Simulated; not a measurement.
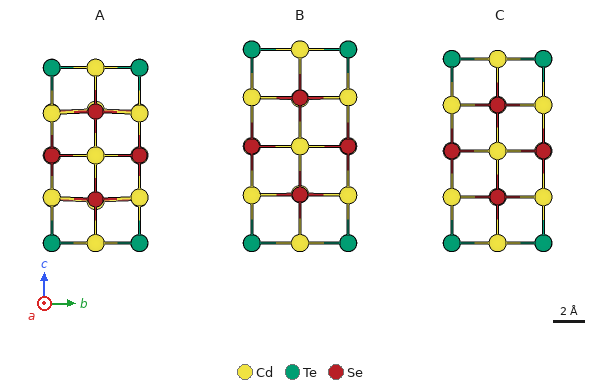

3 geometries from one relaxation of crystalline Cd4TeSe3 (built on the Y4SiS3-139 type type), in shuffled order. The picture is a ball-and-stick view of the conventional cell (2 times the calculation's cell), seen along the a axis. Lengths and directions refer to the drawn axes.

Level of theory: DFT, PBEsol, plane waves, PAW. (plane-wave cutoff 420 eV; k-point mesh 6 × 6 × 6; occupations fermi dirac; smearing width 0.03 eV; no spin polarisation; cell and atoms relaxed; force threshold 0.01 eV/Å; at most 120 steps)

Q: Put them in the order of the run, from the start to the converged end.

A: B, C, A. They are steps 0, 1, 7, at +318 meV per atom, +85.9 meV per atom relative to the last. The energy falls by 318 meV per atom in 5 accepted moves (7 points after the start). Largest force component: 0.27 eV/Å at the start, 0.00055 eV/Å at the end. The pressure goes from −9.39 to 0.00 GPa. At 2 points the geometry stayed and the basis and grid were re-selected for the new cell (energy shift of 0.9 meV per atom at most each time). The largest moves relative to the cell, 0.15 Å, are those of Cd atoms. Te and Se stay in place. The drawn cell changes as follows: a = b 6.299 → 5.727 Å (−9.1 %), c 12.655 → 11.462 Å (−9.4 %); the volume changes by −25.1 %. Some distances before and after: Cd–Se 3.203 → 2.751 Å, Cd–Se 3.164 → 2.866 Å, Cd–Te 3.149 → 2.863 Å, Cd–Te 3.125 → 2.980 Å. Among the angles between lasting bonds that change: Se–Cd–Se 178.6° → 175.4°, Cd–Se–Cd 178.6° → 175.4°, Te–Cd–Se 90.7° → 87.7°. The space group stays I4/mmm (No. 139). The run took 57 s on 4 threads of Intel(R) Xeon(R) Platinum 8259CL CPU @ 2.50GHz (Skylake/Cascade Lake), with other jobs on the host, peak memory 1.2 GiB.
